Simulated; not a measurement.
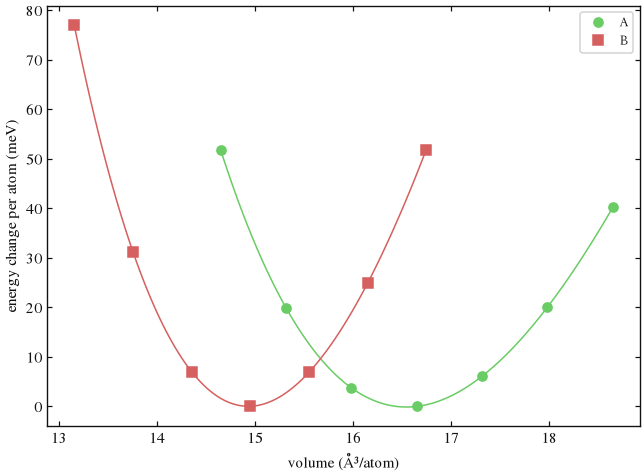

The figure compares two calculations of the energy against volume, each curve from its own zero. The first is for Si, space group P6/mmm (No. 191).

The cell holds 3 atoms.

Calculation: plane-wave DFT, scalar-relativistic PAW made under PBE with cores redone for the functional, no dispersion; the given relaxed cell is scaled uniformly, energy at zero smearing counts from the unscaled cell, pressure at the given Fermi-Dirac smearing is positive in compression. Level: revPBE, no spin polarisation.

```tsv
setting	value
wave cutoff	420 eV
smearing width	0.1 eV
k mesh	9×9×14
```

In the second, the level changes from revPBE to BLYP, each curve being scaled from that level's own relaxed cell.

**Which of A and B is the second calculation, and what did the change do?**

A. The equilibrium volume rises from 14.93 to 16.55 Å³/atom (+11 %) and the bulk modulus falls from 92.9 to 60.8 GPa (−35 %).

V0 and the bulk modulus come from third-order Birch–Murnaghan fits.

Wall times with 3 atoms in the input: revPBE equation of state (7 runs), 1.1 to 1.6 s each; BLYP equation of state (7 runs), 1.6 to 3.4 s each. They ran on 2 threads (processor not recorded). This isn't a like-for-like benchmark. The program was a development build.
